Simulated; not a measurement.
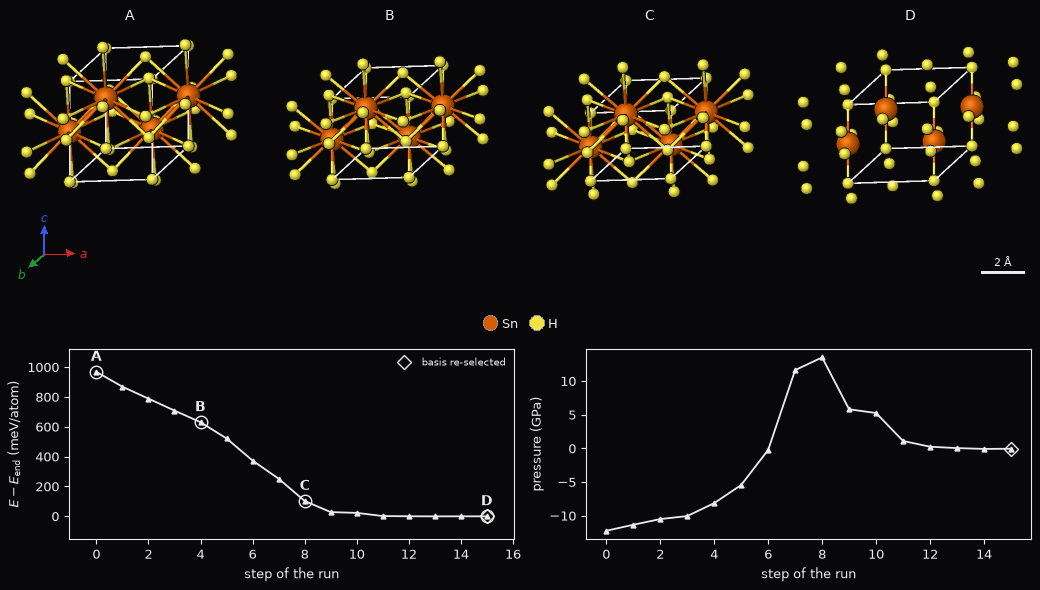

Frames of a relaxation of solid SnH5 (a generated structure, set up in P6/mmm) (coarse preliminary run), marked on the history of the run. Style: ball-and-stick. Shown: the cell of the calculation, from a free direction.

These are results of DFT PBE, scalar-relativistic, plane waves, PAW, not measurements. Settings: plane-wave cutoff 420 eV; k-point mesh 6 × 6 × 4; occupations gaussian; smearing width 0.1 eV; no spin polarisation; cell and atoms relaxed; force threshold 0.04 eV/Å; at most 70 steps.

### What happens along the run?

The energy falls by 968 meV per atom in 14 accepted moves (15 points after the start). Largest force component: 0.074 eV/Å at the start, 0.00014 eV/Å at the end. The pressure goes from −12.23 to −0.04 GPa. The SCF was repeated once at an unchanged geometry on a basis and grid sized afresh for the cell, which shifted the energy by 0.1 meV per atom at most. The largest moves relative to the cell, 0.46 Å, are those of H atoms. Sn stays in place. The drawn cell changes as follows: a = b 3.891 → 4.057 Å (+4.3 %), c 5.282 → 4.137 Å (−21.7 %); the volume changes by −14.8 %. Among the contacts that change: H–H 2.155 → 0.768 Å, H–Sn 2.641 → 2.068 Å, H–Sn 2.737 → 2.885 Å. New near contacts form: H–H (2.16 → 0.77 Å), H–Sn (2.64 → 2.07 Å). The space group stays P6/mmm (No. 191). Cost: 21 s on 1 thread of Arm Neoverse V2, on a shared host, peak memory 0.32 GiB. Energy changes below include the shifts from bases selected anew. From step 0 to 4: H atoms move most (0.02 Å), volume −30.0 %, energy −337 meV per atom. From step 4 to 8: H atoms move most (0.31 Å), volume −8.2 %, energy −528 meV per atom. From step 8 to 15: H atoms move most (0.08 Å), volume +32.5 %, energy −103 meV per atom.

| step | E − E(0), meV/atom | largest force component, eV/Å | pressure, GPa | volume, Å³/atom | note |
| --- | --- | --- | --- | --- | --- |
| 0 | 0.00 | 0.0744 | -12.23 | 11.542 |  |
| 1 | -99.47 | 0.0019 | -11.33 | 10.275 |  |
| 2 | -179.37 | 0.0893 | -10.49 | 9.280 |  |
| 3 | -259.51 | 0.2501 | -10.04 | 8.627 |  |
| 4 | -337.47 | 0.5478 | -8.12 | 8.081 |  |
| 5 | -446.31 | 1.1205 | -5.42 | 7.622 |  |
| 6 | -594.95 | 1.7783 | -0.22 | 7.225 |  |
| 7 | -716.30 | 1.7582 | 11.64 | 6.864 |  |
| 8 | -865.66 | 0.0238 | 13.53 | 7.420 |  |
| 9 | -940.32 | 0.1711 | 5.82 | 8.211 |  |
| 10 | -945.41 | 2.0671 | 5.26 | 8.905 |  |
| 11 | -966.72 | 0.0414 | 1.12 | 9.063 |  |
| 12 | -968.21 | 0.0186 | 0.26 | 9.430 |  |
| 13 | -968.72 | 0.0160 | 0.06 | 9.639 |  |
| 14 | -968.59 | 0.0095 | -0.06 | 9.829 |  |
| 15 | -968.48 | 0.0001 | -0.04 | 9.829 | same geometry, new basis |
